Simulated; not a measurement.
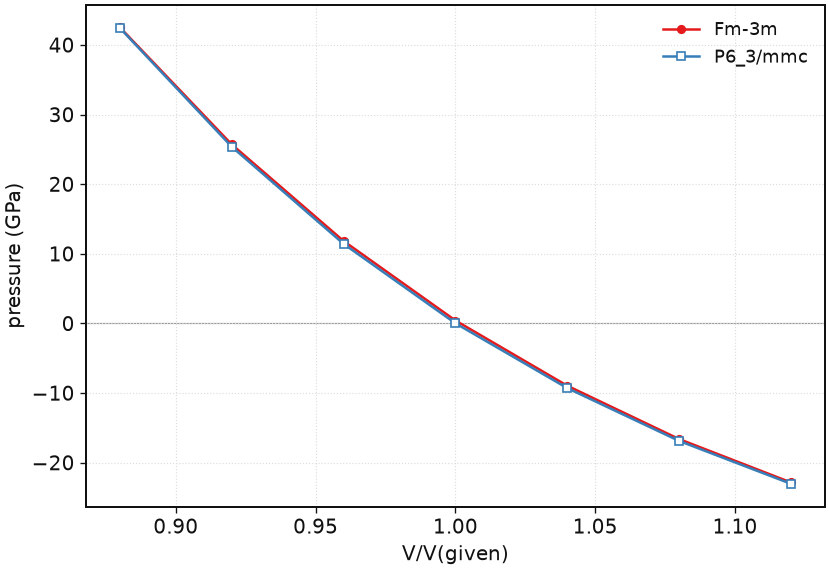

The plot gives the computed pressure against V/V(given), with one curve for each structure, for Mo.

Calculation: plane-wave DFT, scalar-relativistic PAW made under PBE with cores redone for the functional, no dispersion; the given relaxed cell is scaled uniformly, energy at zero smearing counts from the unscaled cell, pressure at the given Fermi-Dirac smearing is positive in compression. Level: PBEsol, no spin polarisation.

- wave cutoff: 420 eV
- smearing width: 0.1 eV

Settings that differ: Fm-3m: k mesh 15×15×15; P6_3/mmc: k mesh 15×15×4; V(given) differs: Fm-3m 15.54 Å³/atom, P6_3/mmc 15.58 Å³/atom.

The numbers behind the figure:

Fm-3m:
```
V/V(given)  pressure (GPa)
      0.88           42.53
      0.92           25.71
      0.96           11.84
      1.00            0.42
      1.04           -8.95
      1.08          -16.61
      1.12          -22.84
```

P6_3/mmc:
```
V/V(given)  pressure (GPa)
      0.88           42.43
      0.92           25.38
      0.96           11.43
      1.00            0.02
      1.04           -9.29
      1.08          -16.88
      1.12          -23.04
```

Run times: 14 timed runs behind this (PBEsol equation of state) took 0.57 to 5.5 s of wall time each (median 1.9 s), on 2 threads of Arm Neoverse V1 (where recorded). Launch command of the longest: `dft run input.yaml --threads 2 --pin off --max-ram 5120MiB --backend cpu --events-out ev --progress --plain --runs-dir out`. Some hosts were shared with other jobs. The program was a development build.
